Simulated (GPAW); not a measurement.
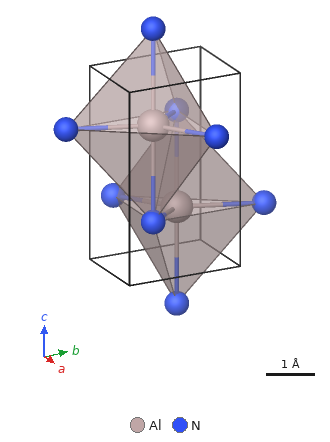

The structure as given in the input (polyhedral view of the cell of the calculation, seen slightly off an axis; polyhedra are completed across the faces of the cell).

**Single-point calculation of AlN**

AlN (4 atoms in the cell), computed with DFT, PBE, numerical atomic orbitals sz(dzp), PAW (GPAW 26.7.0).

The structure was built on a prototype by a generator. The geometry comes from this level: r2SCAN.

Input file
```python
import json
from ase import Atoms
from gpaw import GPAW, PW, FermiDirac

atoms = Atoms(['Al', 'Al', 'N', 'N'],
              cell=[[3.292347, 0.0, -0.0], [-1.646173, 2.851256, 0.0], [-0.0, -0.0, 4.136959]],
              scaled_positions=[[0.333333, 0.666667, 0.25], [0.666667, 0.333333, 0.75], [0.666667, 0.333333, 0.25], [0.333333, 0.666667, 0.75]],
              pbc=True)
calc = GPAW(mode='lcao', basis='sz(dzp)', h=0.2, xc='PBE', kpts={'size': (6, 6, 4), 'gamma': True},
            occupations=FermiDirac(0.02), maxiter=100, legacy_gpaw=True, txt='gpaw.txt')
atoms.calc = calc
res = {'energy': atoms.get_potential_energy(force_consistent=True)}
res['electrons'] = calc.get_number_of_electrons()
res['k'] = calc.get_ibz_k_points().tolist()
res['levels'] = [calc.get_eigenvalues(kpt=i).tolist() for i in range(len(res['k']))]
points = [[0.0, 0.0, 0.0], [0.5, 0.0, 0.0], [0.333333, 0.333333, 0.0], [0.0, 0.0, 0.5], [0.5, 0.0, 0.5], [0.333333, 0.333333, 0.5]]
bands = calc.fixed_density(kpts=points, symmetry='off', txt='bands.txt')
res['points'] = [bands.get_eigenvalues(kpt=i).tolist() for i in range(len(points))]
json.dump(res, open('results.json', 'w'))
print('free energy (eV):', round(res['energy'], 5))
```

Run on 1 thread of Arm Neoverse V2, 24 GiB of memory available, shared host.

Launch command:
```bash
python run.py
```

Output
```
___ ___ ___ _ _ _
 |   |   |_  | | | |
 | | | | | . | | | |
 |__ |  _|___|_____|  26.7.0
 |___|_|

OpenMP: False

Versions:

Paths:

Git-hashes:

OMP_NUM_THREADS: 1

Input parameters:
  basis: sz(dzp)
  h: 0.2
  kpts: {gamma: True,
         size: (6, 6, 4)}
  maxiter: 100
  mode: lcao
  occupations: {fixmagmom: False,
                name: fermi-dirac,
                width: 0.02}
  xc: PBE

System changes: positions, numbers, cell, pbc, initial_charges, initial_magmoms

Initialize ...

species:
  Al:
    name:    Aluminium
    id:
    Z:       13.0
    valence: 3
    core:    10
    charge:  0.0  # [|e|]
    compensation charges:
      type: gauss
      rc: 0.34  # [Å]
      lmax: 2
    cutoffs:
      filter: 1.91  # [Å]
      core: 2.36  # [Å]
    projectors
    | kind |    occ | energy [eV] | rcut [Å] |
    |------|--------|-------------|----------|
    |   3s |  2.000 |      -7.753 |    1.085 |
    |   3p |  1.000 |      -2.712 |    1.085 |
    |    s |        |      19.459 |    1.085 |
    |    p |        |      24.499 |    1.085 |
    |    d |        |       0.000 |    1.085 |

    LCAO basis set for Al:
      Name: sz(dzp)
      Number of radial functions: 2
      Number of spherical harmonics: 4
        l=0, rc=7.8750 Bohr: 3s-sz confined orbital
        l=1, rc=10.4219 Bohr: 3p-sz confined orbital
      Number of RI-basis functions 0

  N:
    name:    Nitrogen
    id:
    Z:       7.0
    valence: 5
    core:    2
    charge:  0.0  # [|e|]
    compensation charges:
      type: gauss
      rc: 0.18  # [Å]
      lmax: 2
    cutoffs:
      filter: 1.11  # [Å]
      core: 0.96  # [Å]
    projectors
    | kind |    occ | energy [eV] | rcut [Å] |
    |------|--------|-------------|----------|
    |   2s |  2.000 |     -18.583 |    0.603 |
    |   2p |  3.000 |      -7.089 |    0.529 |
    |    s |        |       8.629 |    0.603 |
    |    p |        |      20.123 |    0.529 |
    |    d |        |       0.000 |    0.577 |

    LCAO basis set for N:
      Name: sz(dzp)
      Number of radial functions: 2
      Number of spherical harmonics: 4
        l=0, rc=4.8594 Bohr: 2s-sz confined orbital
        l=1, rc=6.0625 Bohr: 2p-sz confined orbital
      Number of RI-basis functions 0

Reference energy: -16170.289538  # eV

Spin-paired calculation

Convergence criteria:
 Maximum [total energy] change in last 3 cyles: 0.0005 eV / valence electron
 Maximum integral of absolute [dens]ity change: 0.0001 electrons / valence electron
 Maximum integral of absolute [eigenst]ate change: 4e-08 eV^2 / valence electron
 Maximum number of scf [iter]ations: 100
 (Square brackets indicate name in SCF output, whereas a 'c' in
 the SCF output indicates the quantity has converged.)

Symmetries present (total): 2

  ( 1  0  0)  (-1  0  0)
  ( 0  1  0)  ( 0 -1  0)
  ( 0  0  1)  ( 0  0 -1)

144 k-points: 6 x 6 x 4 Monkhorst-Pack grid + [1/12,1/12,1/8]
76 k-points in the irreducible part of the Brillouin zone
       k-points in crystal coordinates                weights
   0:     0.00000000    0.00000000    0.00000000          1/144
   1:     0.00000000    0.00000000    0.25000000          2/144
   2:     0.00000000    0.00000000    0.50000000          1/144
   3:     0.00000000    0.16666667   -0.25000000          2/144
   4:     0.00000000    0.16666667    0.00000000          2/144
   5:     0.00000000    0.16666667    0.25000000          2/144
   6:     0.00000000    0.16666667    0.50000000          2/144
   7:     0.00000000    0.33333333   -0.25000000          2/144
   8:     0.00000000    0.33333333    0.00000000          2/144
   9:     0.00000000    0.33333333    0.25000000          2/144
          ...
  75:     0.50000000    0.50000000    0.50000000          1/144

Wave functions: LCAO
  Diagonalizer: Serial LAPACK
  Atomic Correction: dense with blas
  Data-type: complex

Occupation numbers: Fermi-Dirac:
  width: 0.0200  # eV

Eigensolver
   LCAO using direct dense diagonalizer

Densities:
  Coarse grid: 16*16*20 grid
  Fine grid: 32*32*40 grid
  Total Charge: 0.000000

Density mixing:
  Method: separate
  Backend: msr1
  Linear mixing parameter: 0.05
  old densities: 10
  Width of damping distribution: 1.1
  Damping of long wavelength oscillations: 20

Hamiltonian:
  XC and Coulomb potentials evaluated on a 32*32*40 grid
  Using the PBE Exchange-Correlation functional
  Interpolation: tri-quintic (5. degree polynomial)
  Poisson solver: FastPoissonSolver using
    Stencil: 8*3+1=25 point O(h^6) finite-difference Laplacian
    FFT axes: [np.int64(0), np.int64(1), np.int64(2)]
    FST axes: []

XC parameters: PBE with 2 nearest neighbor stencil

Memory estimate:
  Process memory now: 109.67 MiB
  Calculator: 17.14 MiB
    Density: 9.18 MiB
      Arrays: 1.02 MiB
      Localized functions: 7.38 MiB
      Mixer: 0.78 MiB
    Hamiltonian: 1.22 MiB
      Arrays: 0.66 MiB
      XC: 0.00 MiB
      Poisson: 0.00 MiB
      vbar: 0.56 MiB
    Wavefunctions: 6.74 MiB
      C [qnM]: 0.26 MiB
      S, T [2 x qmm]: 0.59 MiB
      P [aqMi]: 0.06 MiB
      BasisFunctions: 5.83 MiB
      Eigensolver: 0.00 MiB

Total number of cores used: 1

Number of atoms: 4
Number of atomic orbitals: 16
Number of bands in calculation: 14
Number of valence electrons: 16
Bands to converge: occupied

... initialized

Initializing position-dependent things.

Density initialized from atomic densities

        N  Al

        Al N

Atomic positions and initial magnetic moments

Positions:
   0 Al    -0.000001    1.900838    1.034240    ( 0.0000,  0.0000,  0.0000)
   1 Al     1.646175    0.950418    3.102719    ( 0.0000,  0.0000,  0.0000)
   2 N      1.646175    0.950418    1.034240    ( 0.0000,  0.0000,  0.0000)
   3 N     -0.000001    1.900838    3.102719    ( 0.0000,  0.0000,  0.0000)

Unit cell:
           periodic     x           y           z      points  spacing
  1. axis:    yes    3.292347    0.000000   -0.000000    16     0.1782
  2. axis:    yes   -1.646173    2.851256    0.000000    16     0.1782
  3. axis:    yes   -0.000000   -0.000000    4.136959    20     0.2068

  Lengths:   3.292347   3.292347   4.136959
  Angles:   90.000000  90.000000 119.999994

Effective grid spacing dv^(1/3) = 0.1965

iter:   1   -29.134461        c
iter:   2   -28.077727        c -0.59
iter:   3   -24.392552        c -0.64
iter:   4   -24.399149        c -1.56
iter:   5   -24.405024        c -1.73
iter:   6   -24.405032c       c -2.97
iter:   7   -24.405031c       c -3.97
iter:   8   -24.405031c       c -5.23c

Converged after 8 iterations.

Dipole moment: (0.189808, 0.328757, 0.404969) |e|*Ang

Energy contributions relative to reference atoms: (reference = -16170.289538)

Kinetic:        +81.049909
Potential:      -67.293474
External:        +0.000000
XC:             -39.185261
Entropy (-ST):   -0.000000
Local:           +1.023795
SIC:             +0.000000
--------------------------
Free energy:    -24.405031
Extrapolated:   -24.405031

Showing only first 2 kpts
 Kpt  Band  Eigenvalues  Occupancy
  0     6      8.11800    2.00000
  0     7      9.26194    2.00000
  0     8     12.87460    0.00000
  0     9     13.36119    0.00000

  1     6      7.79993    2.00000
  1     7      7.91677    2.00000
  1     8     14.06205    0.00000
  1     9     14.28540    0.00000

Fermi level: 10.94370

Gap: 3.613 eV
Transition (v -> c):
  (s=0, k=0, n=7, [0.00, 0.00, 0.00]) -> (s=0, k=0, n=8, [0.00, 0.00, 0.00])
No difference between direct/indirect transitions

free energy (eV): -24.40503
```

Key numbers

```tsv
quantity	value
outcome	converged
space group (tolerance 0.01 Å)	P6₃/mmc (194)
electrons treated	16
free energy relative to the program's reference atoms	−24.4050 eV
band gap	3.61 eV
wall time	50 s
peak memory	0.16 GiB
```
